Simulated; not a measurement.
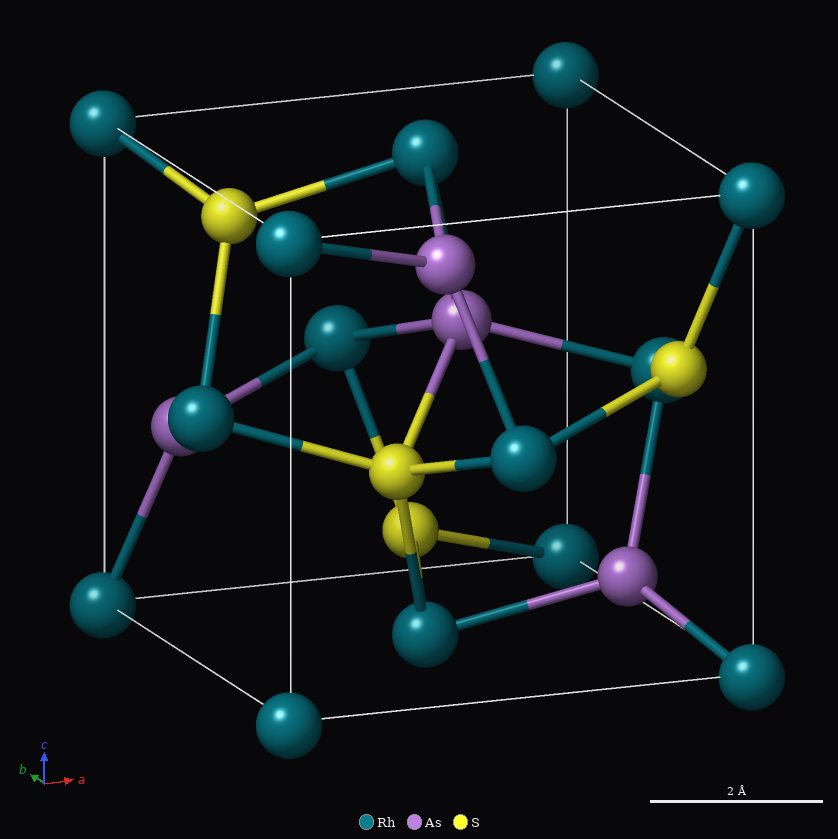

The image is a ball-and-stick drawing of a crystal, viewed slightly off an axis. Atoms at the boundary of the conventional unit cell (the box) are drawn once for each face, edge or corner they touch. Cell: a = 5.80 Å, b = 5.80 Å, c = 5.80 Å, α = 90.00°, β = 90.00°, γ = 90.00°.

Note that this is a generated cell, made by putting these elements into a known structure type (the compound may or may not exist in this form), and that it hasn't been relaxed. It was run through an electronic-structure code as a DFT input.

> Explain the picture.

Its composition is AsRhS. Its lattice is primitive cubic, its space group P2_13 (No. 198). Counting shared atoms by their share gives 4 As, 4 Rh, 4 S, or 12 atoms. The neighbours of Rh are three As and three S in a distorted octahedral arrangement (about 2.4 Å to As, 2.4 Å to S). Each As atom has three Rh and one S in a distorted tetrahedral arrangement (about 2.4 Å to Rh, 2.3 Å to S) around it. The neighbours of S are three Rh and one As in a distorted tetrahedral arrangement (about 2.4 Å to Rh, 2.3 Å to As). The bonds build a three-dimensional framework.

Setup: DFT, PAW plane waves, LDA; a kinetic-energy cutoff of 420 eV, a 5×5×5 mesh of k-points, Fermi-Dirac smearing of 0.024 eV, no spin polarisation.

> What does the calculation say: metal or gapped?

A semiconductor at this level, with a gap of 1.15 eV on the k-mesh.

> What are the atomic charges by Bader's partition?

As +0.35 e; Rh +0.08 e; S -0.43 e.

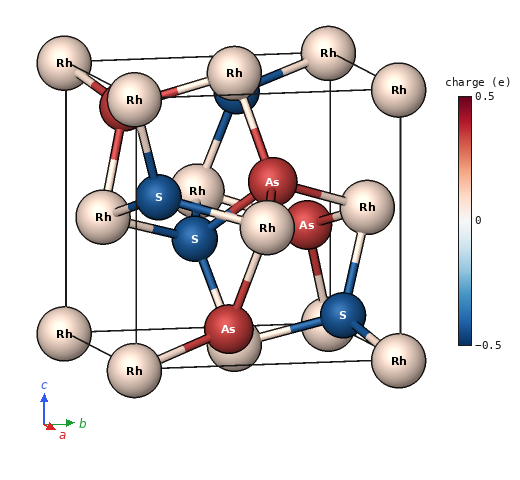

The atoms coloured by those charges. The run's cell of 12 atoms is drawn.

> Is the structure in equilibrium?

No. The largest force is 0.25 eV/Å, on S. The pressure is -6.8 GPa, so the cell would contract.

Run time: the run behind this (12 atoms in its input) took 2.5 min (wall time) on one thread (processor not recorded). The program was a development build.
